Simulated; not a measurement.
Input

```
crystal:
  lattice:
    - [2.0956864934, 1.2099451611, 7.5726801573]
    - [-2.0956864934, 1.2099451611, 7.5726801573]
    - [0.0, -2.4198903222, 7.5726801573]
  atoms:
    - { symbol: Tl, position: [1.0, 0.0, 0.0] }
    - { symbol: Sb, position: [0.5, 0.5, 0.5] }
    - { symbol: Se, position: [0.2372774891, 0.2372774891, 0.2372774891] }
    - { symbol: Se, position: [0.7627225109, 0.7627225109, 0.7627225109] }
kpoints:
  mp_grid: { grid: [6, 6, 6] }
  band_path:
    path:
      - [0.0, 0.0, 0.0]
      - [0.5, 0.5, 0.5]
      - [0.816314065, 0.183685935, 0.5]
      - [0.5, -0.183685935, 0.183685935]
      - [0.5, 0.0, 0.0]
      - [0.3418429675, -0.3418429675, 0.0]
      - [0.6581570325, 0.0, 0.3418429675]
      - [0.5, 0.0, 0.5]
      - [-0.016276, 0.0, 0.016276]
    npoints: 1
hamiltonian:
  xc: hse06
scf:
  occupations: { method: fermi_dirac, width: 0.02 }
  n_extra_bands: 5
output:
  forces: true
  stress: true
  eigenvalues: true
  write_density: true
  write_potential: true
  elf: true
  volumetric_format: npy
```

Launched as:

```sh
dft run input.yaml --threads 4 --pin off --max-ram 4608MiB --backend cpu --events-out ev --progress --plain --runs-dir out
```

Below, planes, directions and counts refer to the conventional cell (a = 4.19 Å, b = 4.19 Å, c = 22.72 Å, α = 90.00°, β = 90.00°, γ = 120.00°).

Space group R-3m; started from the I-III-VI2 or I-V-VI2 ordering on rocksalt lattice prototype, which need not be the ambient phase.

Theory: DFT, HSE06, plane waves, PAW.

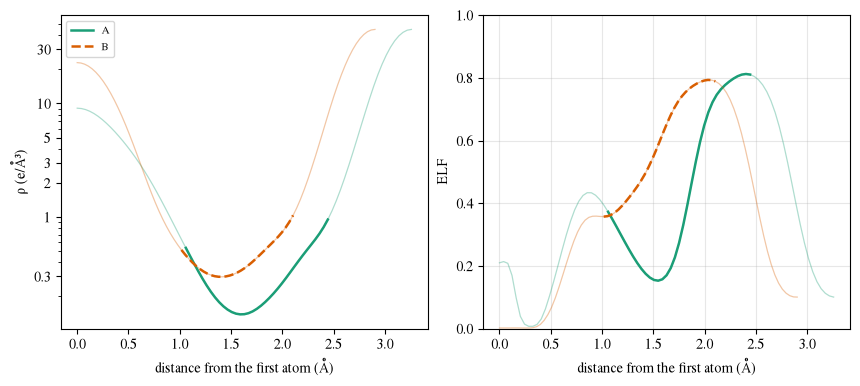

TlSbSe2. Valence pseudo-density and ELF along straight lines between neighbouring atoms. Thin, pale parts lie inside the atomic spheres.

Core electrons are frozen (PAW), and the valence fields are smoothed inside the atomic spheres.

Which curve belongs to which contact (Sb–Se and Tl–Se)? The first atom named is at distance zero.

Curve A: Tl–Se (3.26 Å): ρ is about 0.14 e/Å³ halfway; the ELF is about 0.15 at the midpoint. Curve B: Sb–Se (2.90 Å): ρ at the midpoint is about 0.3 e/Å³; the ELF is about 0.50 at the midpoint.

The HSE06 single point behind this (4 atoms in its input) took 5.5 min of wall time on 4 threads of AMD EPYC 7R43 (Zen 3), with a peak memory of 3.7 GiB. The host was shared, so the time is rough. The program was a development build.
